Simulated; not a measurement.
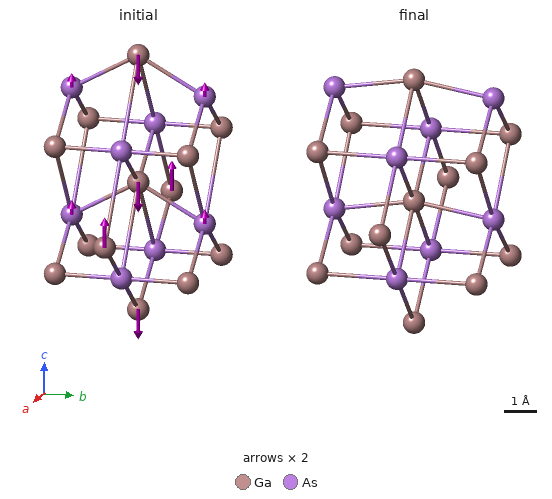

The structure of solid GaAs (a generated structure, set up in Pmma) (coarse preliminary run) before (left) and after (right) a relaxation, at one scale. The purple arrows give the displacements (the part carried along by the change of the cell is left out), 2 times their true length.

The picture is a ball-and-stick view of the atoms within 4.2 Å of the atom that moves most (axes of the cell of the calculation), seen slightly off an axis.

Level of theory: DFT PBE, scalar-relativistic, plane waves, PAW.

Input file:
```yaml
crystal:
  lattice:
    - [7.69529521, 0.0, 0.0]
    - [0.0, 4.38160055, 0.0]
    - [0.0, 0.0, 4.14878177]
  atoms:
    - { symbol: Ga, position: [0.75, 0.0, 0.35540738] }
    - { symbol: Ga, position: [0.0, 0.5, 0.0] }
    - { symbol: Ga, position: [0.25, 0.0, 0.64459262] }
    - { symbol: Ga, position: [0.5, 0.5, 0.0] }
    - { symbol: As, position: [0.75, 0.5, 0.64459262] }
    - { symbol: As, position: [0.0, 0.0, 0.0] }
    - { symbol: As, position: [0.25, 0.5, 0.35540738] }
    - { symbol: As, position: [0.5, 0.0, 0.0] }
basis:
  ecutwfc: 420
kpoints:
  mp_grid: { grid: [2, 4, 4] }
hamiltonian:
  xc: pbe
scf:
  occupations: { method: gaussian, width: 0.1 }
  lower_state_search: "off"
output:
  forces: true
  stress: true
  eigenvalues: true
relax:
  adjacent_minimum: "off"
  f_tol: 0.04
  max_steps: 70
  cell: { stress_tol: 0.4 }
```

Launched with:
```bash
dft run input.yaml --threads 1 --pin off --max-ram 2560MiB --backend cpu --events-out ev --progress --plain --runs-dir out
```

Describe what moved and what it gained.

Answer. The largest moves relative to the cell, 0.49 Å, are those of Ga1 and Ga3. Ga3 goes along −c. Largest moves by element: Ga 0.49 Å, As 0.23 Å. Cell: a 7.695 → 7.812 Å (+1.5 %), b 4.382 → 5.231 Å (+19.4 %), c 4.149 → 3.962 Å (−4.5 %). Volume +15.7 %. Near-neighbour distances that change, for instance: Ga1–As6 3.294 → 2.840 Å, Ga2–As6 2.191 → 2.616 Å, As6–As7 3.267 → 3.654 Å, Ga1–As6 (another image) 2.424 → 2.725 Å. Bond angles that change, for instance: As7–Ga3–As7 122.6° → 161.8°, Ga3–As7–Ga3 122.6° → 161.8°, As6–Ga3–As8 105.1° → 91.6°. The space group stays Pmma (No. 51). Over 8 accepted moves (10 points after the start) the energy falls by 3.851 eV per cell of the calculation. The largest force component goes from 1.7 to 0.0099 eV/Å. The pressure goes from 25.30 to 0.02 GPa. The SCF was repeated twice at an unchanged geometry on a basis and grid sized afresh for the cell, which shifted the energy by 57.5 meV per cell of the calculation at most.

Limits of the set-up: the k-point mesh may be coarse for a cell with partly filled bands.

Run time: the PBE cell relaxation behind this (8 atoms in its input) took 3 min (wall time) on one thread of Intel Xeon at 2.7 GHz, with a peak memory of 0.54 GiB. The host was shared, and the program was a development build.
